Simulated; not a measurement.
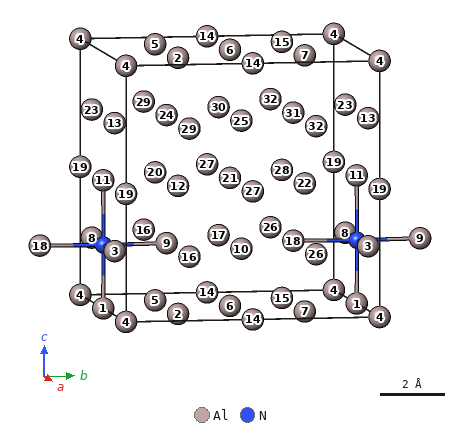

A defect cell of composition Al$_{32}$N, before the relaxation. A ball-and-stick model of the cell of the calculation, seen slightly off an axis.

It is an interstitial N in fcc Al. The run was meant to prepare an end point of a later path (interstitial hop) calculation, from a guessed geometry; whether the relaxed structure still is that end point isn't judged here.

Computed with an electronic-structure code, DFT LDA, scalar-relativistic, plane waves, PAW.

The input:
```yaml
crystal:
  lattice:
    - [8.1, 0.0, 0.0]
    - [0.0, 8.1, 0.0]
    - [0.0, 0.0, 8.1]
  atoms:
    - { symbol: Al, position: [0.5, 0.0, 0.0] }
    - { symbol: Al, position: [0.75, 0.25, 0.0] }
    - { symbol: Al, position: [0.75, 0.0, 0.25] }
    - { symbol: Al, position: [0.0, 0.0, 0.0] }
    - { symbol: Al, position: [0.25, 0.25, 0.0] }
    - { symbol: Al, position: [0.5, 0.5, 0.0] }
    - { symbol: Al, position: [0.75, 0.75, 0.0] }
    - { symbol: Al, position: [0.25, 0.0, 0.25] }
    - { symbol: Al, position: [0.5, 0.25, 0.25] }
    - { symbol: Al, position: [0.75, 0.5, 0.25] }
    - { symbol: Al, position: [0.5, 0.0, 0.5] }
    - { symbol: Al, position: [0.75, 0.25, 0.5] }
    - { symbol: Al, position: [0.75, 0.0, 0.75] }
    - { symbol: Al, position: [0.0, 0.5, 0.0] }
    - { symbol: Al, position: [0.25, 0.75, 0.0] }
    - { symbol: Al, position: [0.0, 0.25, 0.25] }
    - { symbol: Al, position: [0.25, 0.5, 0.25] }
    - { symbol: Al, position: [0.5, 0.75, 0.25] }
    - { symbol: Al, position: [0.0, 0.0, 0.5] }
    - { symbol: Al, position: [0.25, 0.25, 0.5] }
    - { symbol: Al, position: [0.5, 0.5, 0.5] }
    - { symbol: Al, position: [0.75, 0.75, 0.5] }
    - { symbol: Al, position: [0.25, 0.0, 0.75] }
    - { symbol: Al, position: [0.5, 0.25, 0.75] }
    - { symbol: Al, position: [0.75, 0.5, 0.75] }
    - { symbol: Al, position: [0.0, 0.75, 0.25] }
    - { symbol: Al, position: [0.0, 0.5, 0.5] }
    - { symbol: Al, position: [0.25, 0.75, 0.5] }
    - { symbol: Al, position: [0.0, 0.25, 0.75] }
    - { symbol: Al, position: [0.25, 0.5, 0.75] }
    - { symbol: Al, position: [0.5, 0.75, 0.75] }
    - { symbol: Al, position: [0.0, 0.75, 0.75] }
    - { symbol: "N", position: [0.49851338, 0.00123262, 0.24700783] }
basis:
  ecutwfc: 420.0
kpoints:
  mp_grid: { grid: [3, 3, 3] }
hamiltonian:
  xc: lda
scf:
  occupations: { method: gaussian, width: 0.15 }
  lower_state_search: "off"
relax:
  f_tol: 0.03
  max_steps: 60
  adjacent_minimum: "off"
```

Launched with:
```bash
dft run input.yaml --threads 4 --pin off --max-ram 10240MiB --backend cpu --events-out ev --progress --plain --runs-dir out
```

Question: Where does the relaxation end?

Answer: The largest move is that of Al1, 0.034 Å along −c. Largest moves by element: Al 0.034 Å, N 0.025 Å. The lattice vectors keep their values. Some distances before and after: Al1–N33 2.001 → 2.056 Å, Al8–N33 2.013 → 2.057 Å, Al9–N33 2.015 → 2.057 Å, Al18–N33 2.035 → 2.058 Å. Over 3 geometry steps the energy falls by 44.9 meV per cell of the calculation. The largest force component goes from 0.4 to 0.0018 eV/Å. Cost: 25 s on 4 threads of Intel(R) Xeon(R) Platinum 8488C (Sapphire Rapids) (shared host), peak memory 1.4 GiB.

The structure at the end:

```
CELL_PARAMETERS angstrom
8.10000 0.00000 0.00000
0.00000 8.10000 0.00000
0.00000 0.00000 8.10000
ATOMIC_POSITIONS crystal
Al 0.49996 0.00004 0.99578
Al 0.75105 0.25109 0.99889
Al 0.75391 0.00003 0.24992
Al 0.99997 0.00002 0.99785
Al 0.24887 0.25113 0.99885
Al 0.49997 0.50003 0.99785
Al 0.75102 0.74898 0.99892
Al 0.24589 0.00004 0.24992
Al 0.49996 0.25409 0.24992
Al 0.75204 0.50003 0.24995
Al 0.49996 0.00003 0.50382
Al 0.75097 0.25100 0.50095
Al 0.75204 0.00002 0.74994
Al 0.99995 0.50004 0.00021
Al 0.24890 0.74894 0.99888
Al 0.99997 0.25211 0.24995
Al 0.24789 0.50003 0.24995
Al 0.49996 0.74607 0.24992
Al 0.99997 0.00002 0.50200
Al 0.24895 0.25104 0.50099
Al 0.49997 0.50003 0.50200
Al 0.75094 0.74906 0.50092
Al 0.24789 0.00002 0.74994
Al 0.49997 0.25211 0.74994
Al 0.74970 0.50004 0.74991
Al 0.99997 0.74796 0.24995
Al 0.99995 0.50004 0.49967
Al 0.24899 0.74902 0.50096
Al 0.99995 0.24976 0.74990
Al 0.25024 0.50004 0.74990
Al 0.49997 0.74796 0.74994
Al 0.99995 0.75030 0.74991
N 0.49983 0.00014 0.24964
```

Limits of the set-up: the cell has an odd number of electrons but was run without spin polarisation; the periodic images lie only 8.1 Å apart, so the values are limited by the cell's size.
